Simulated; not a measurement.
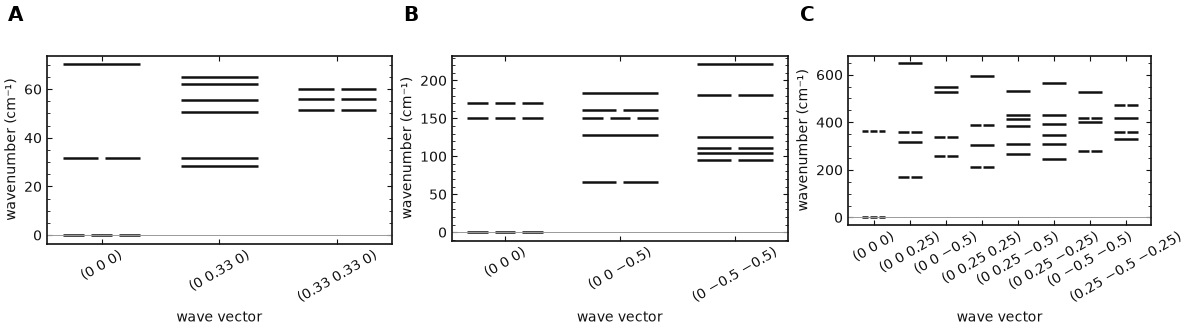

Each panel shows the phonon frequencies at several wave vectors (in fractions of the reciprocal vectors of the given cell) for one of these solids: Ba, P6_3/mmc (No. 194), 64.3 Å³/atom; MgO, Fm-3m (No. 225), 9.6 Å³/atom; Na₂Se, Fm-3m (No. 225), 26.8 Å³/atom.

Method: harmonic phonon frequencies at the irreducible points of a q mesh with atoms at rest in the given cell, q in fractions of the reciprocal cell vectors, no long-range term at q = 0, imaginary frequencies are negative, the first points where there are many; plane waves with PAW datasets. Level: PBE, no spin polarisation.

Which panel belongs to which solid?

Answer. A is Ba (modes from 0.0 to 70.2 cm⁻¹); B is Na₂Se (modes from 0.0 to 221.4 cm⁻¹); C is MgO (modes from 0.0 to 647.2 cm⁻¹).

For Ba, limits of the calculation: metal sensitive to the k mesh.

Time and hardware: 3 timed runs behind this (PBE phonon) needed 3.6 to 5.9 min of wall time each, on one thread of Arm Neoverse V1 or Arm Neoverse V2. The hosts were shared, and the program was a development build.
